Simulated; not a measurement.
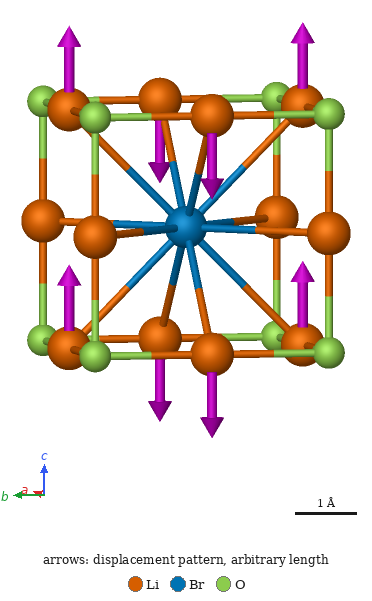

Phonons of a crystal of Li$_{3}$BrO (a generated structure), space group Pm-3m (No. 221), at the zone centre. The optical levels lie at 154 (×3), 250 (×3), 355 (×3), 435 (×3) cm⁻¹. One mode is drawn. Displacements are drawn as purple arrows; their common scale and sign are arbitrary. The picture is a ball-and-stick view of the cell of the calculation, seen from a free direction.

Method: DFT PBE, scalar-relativistic, plane waves, PAW. Set-up: plane-wave cutoff 420 eV; k-point mesh 6 × 6 × 6; occupations fixed; no spin polarisation.

Frequencies are those without the non-analytic (LO–TO) term.

### To which level does it belong?

The level at 250 cm⁻¹. This is the T₂u mode (triply degenerate; one member of the set is drawn), optical level 2 of 4, counted from below, silent by symmetry (neither infrared- nor Raman-active). The Br and O atoms stay at rest; atoms of one kind move against one another, with no net shift of their sublattice.

Run time: the PBE phonon run behind this needed 3.2 min (wall time) on one thread of Arm Neoverse V2, with a peak memory of 0.71 GiB. The command was `dft run input.yaml --threads 1 --pin off --max-ram 2048MiB --backend cpu --events-out ev --progress --plain --runs-dir out`. The host was shared, and the program was a development build.
